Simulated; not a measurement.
System: Os (space group Fd-3m).

Computed with an electronic-structure code: plane-wave DFT, scalar-relativistic PAW made under PBE with cores redone for the functional, no dispersion; the given relaxed cell is scaled uniformly, energy at zero smearing counts from the unscaled cell, pressure at the given Fermi-Dirac smearing is positive in compression. All runs: no spin polarisation.

- smearing width: 0.1 eV
- k mesh: 11×11×11

Settings that differ: r2SCAN: wave cutoff 500 eV; PBE: wave cutoff 420 eV; V(given) differs: r2SCAN 21.01 Å³/atom, PBE 21.44 Å³/atom.

Predict the pressure against V/V(given), with one curve for each functional. The cases: r2SCAN; PBE.

The fitted equilibrium volumes, smallest first, are r2SCAN 21.00, PBE 21.44 Å³/atom. The fitted bulk moduli, smallest first, are PBE 205, r2SCAN 221 GPa. For r2SCAN, the pressure falls from 37.74 GPa at V/V(given) 0.88 to −19.29 GPa at 1.12, and changes sign near 1.00. For PBE, the pressure falls from 35.06 GPa at V/V(given) 0.88 to −17.75 GPa at 1.12, and changes sign near 1.00.

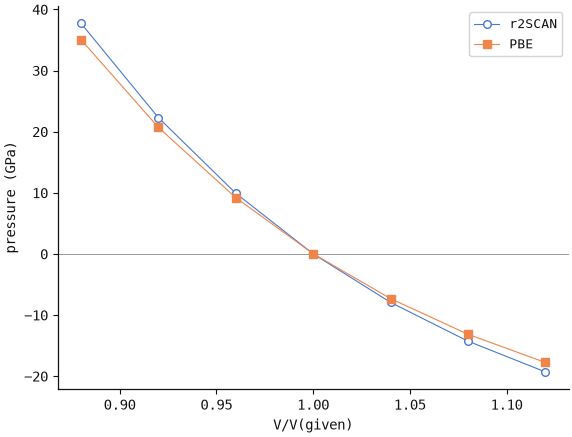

Wall time of the runs with 2 atoms in the input: PBE equation of state (7 runs), 2.8 to 4 s each; r2SCAN equation of state (7 runs), 7.7 to 11 s each. They ran on one thread of Intel Xeon Platinum 8259CL (Skylake/Cascade Lake). This isn't a like-for-like benchmark. The hosts were shared, and the program was a development build.
